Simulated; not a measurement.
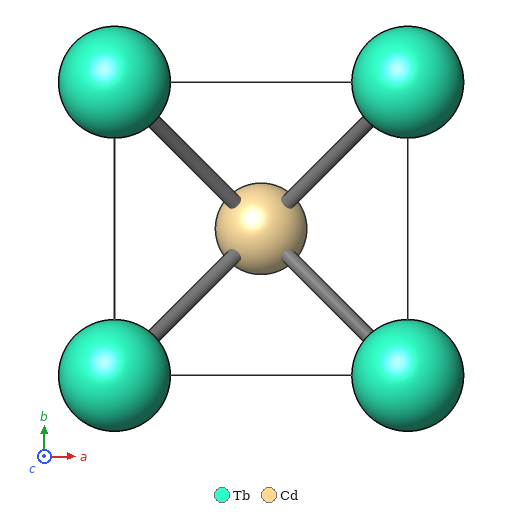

Drawn in the ball-and-stick manner and seen along the c axis. The edges of the conventional unit cell are marked.

Cell dimensions are a = 3.755 Å, b = 3.755 Å, c = 3.755 Å, α = 90.00°, β = 90.00°, γ = 90.00°.

Pairs joined by sticks: Cd–Tb up to 3.64 Å (cut-off distances).

The composition is TbCd.

**Describe the environment of the Cd atoms.**

Each Cd has eight Tb in a cubic arrangement at about 3.3 Å.

**In how many dimensions do the bonds extend?**

The bonds build a three-dimensional framework.

Provenance: a structure type known for this compound. Earlier steps of the study may have refined or changed the cell and positions. The program was used for an electronic-structure calculation on it.

The PBE+U single point behind this (4 atoms in its input) took 27 s of wall time on 2 threads of Arm Neoverse V2, with a peak memory of 0.78 GiB. The host was shared with other jobs. The program was a development build.
